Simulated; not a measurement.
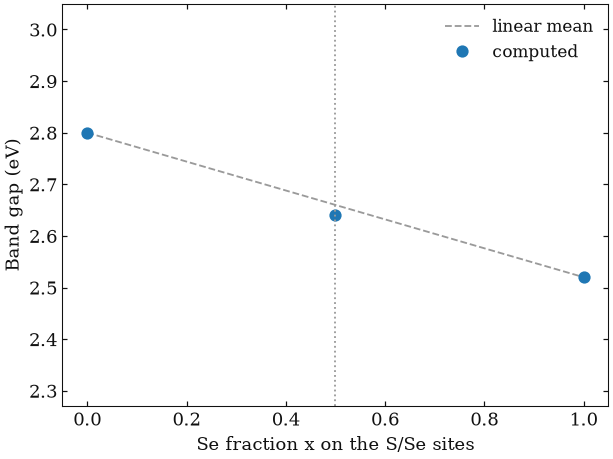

Band gap against composition for ordered alloys between CaS (x = 0) and CaSe (x = 1) on the rocksalt lattice, each cell relaxed with r2SCAN. Gaps are the smallest over the k points computed, and direct or indirect in the zone of each ordered cell. Method: r2SCAN, built-in PAW set, no spin polarisation, no spin-orbit coupling.

| cell | x | atoms | space group | volume (Å³/atom) | gap (eV) | kind |
| --- | --- | --- | --- | --- | --- | --- |
| CaS | 0.00 | 2 | Fm-3m | 23.10 | 2.80 | indirect |
| Ca$_{2}$SeS | 0.50 | 4 | P4/mmm ([001] layers) | 24.64 | 2.64 | direct |
| CaSe | 1.00 | 2 | Fm-3m | 26.13 | 2.52 | indirect |

Q: Estimate the gap of Ca$_{2}$SeS (x = 0.50, 4 atoms, space group R-3m, [111] layers).

A: The linear mean of the end compounds is 2.66 eV; the mean bowing of the other cells, 0.1 eV, turns it into 2.64 eV. The run gives 2.55 eV (indirect), 0.11 eV under the mean: a bowing parameter b = (mean − gap)/[x(1 − x)] of 0.4 eV.

The end compounds differ by 4.2 % in lattice parameter (cube root of the volume). Small ordered cells aren't random alloys; their gaps depend on the ordering. The PAW data sets were made with another functional. LDA, GGA and most meta-GGA functionals understate gaps. Ca$_{2}$SeS and CaSe: spin-orbit coupling is left out, which matters for Se. Ca$_{2}$SeS: the cell was built by a generator and needn't be a form met in nature.

Timing: 4 timed runs behind this (r2SCAN single point; inputs of 2 to 4 atoms) took 2.3 to 19 s of wall time each, on 2 threads of Arm Neoverse V1 (where recorded). Some hosts were shared, so the times are rough. The program was a development build.
